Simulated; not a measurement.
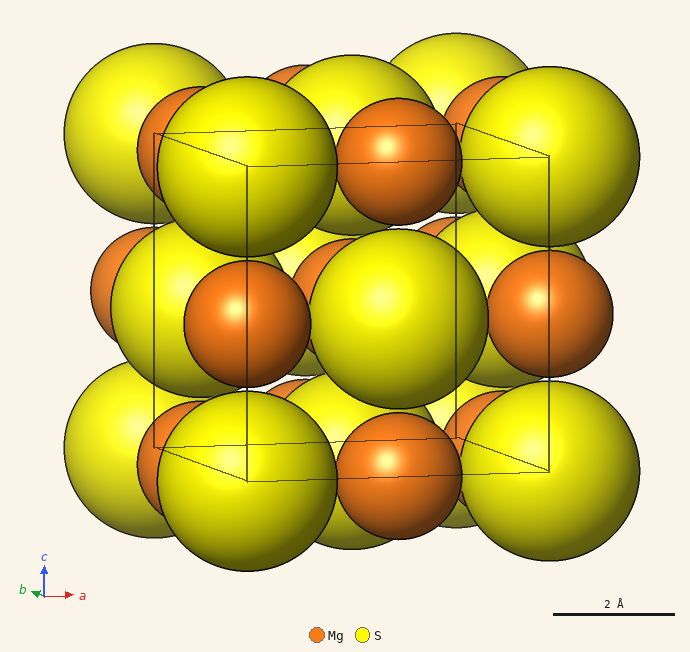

Structure drawing (space-filling), viewed slightly off an axis. The lines enclose the conventional unit cell; boundary atoms appear with their images. Cell: a = 5.23 Å, b = 5.23 Å, c = 5.23 Å, α = 90.00°, β = 90.00°, γ = 90.00°.

It derives from a structure as deposited in the Crystallography Open Database. Earlier steps of the study may have refined or changed the cell and positions. It went into a calculation with the program.

Question: Describe the crystal.

Answer: The formula is MgS. It belongs to space group Fm-3m (No. 225) and has a face-centred cubic lattice. Its structure type: rock salt (NaCl type). Counting shared atoms by their share gives 4 Mg, 4 S, or 8 atoms. Mg bonds to six S in an octahedral arrangement at about 2.6 Å. S is coordinated by six Mg in an octahedral arrangement at about 2.6 Å.

Electronic-structure method: unnamed code, DFT PBE, scalar-relativistic, plane waves, PAW. Parameters: an energy cutoff of 420 eV, k-points about 0.26 Å⁻¹ apart, Gaussian smearing of 0.02 eV, no spin polarisation.

Question: Metal or not?

Answer: A semiconductor at this level, with a gap of 2.76 eV, indirect.

Question: What does a Bader analysis give?

Answer: Mg +1.67 e; S -1.67 e.

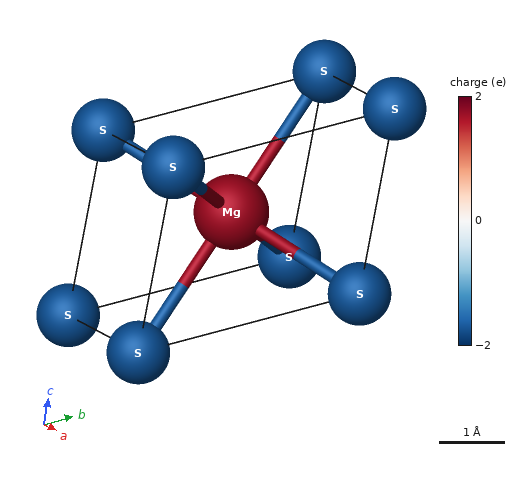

The atoms coloured by those charges. The run's cell of 2 atoms is drawn, so axes and origin can differ from the first picture.

Question: Is this an equilibrium geometry for the method given?

Answer: Yes. All forces vanish to within 0.01 eV/Å. The pressure is 0.0 GPa, close to zero.

Run time: the PBE single point behind this (2 atoms in its input) took 12 s (wall time) on one thread of Arm Neoverse V1, with a peak memory of 0.28 GiB. Command: `dft run input.yaml --threads 1 --pin off --max-ram 2048MiB --backend cpu --events-out ev --progress --plain --runs-dir out`. The host was shared, and the program was a development build.
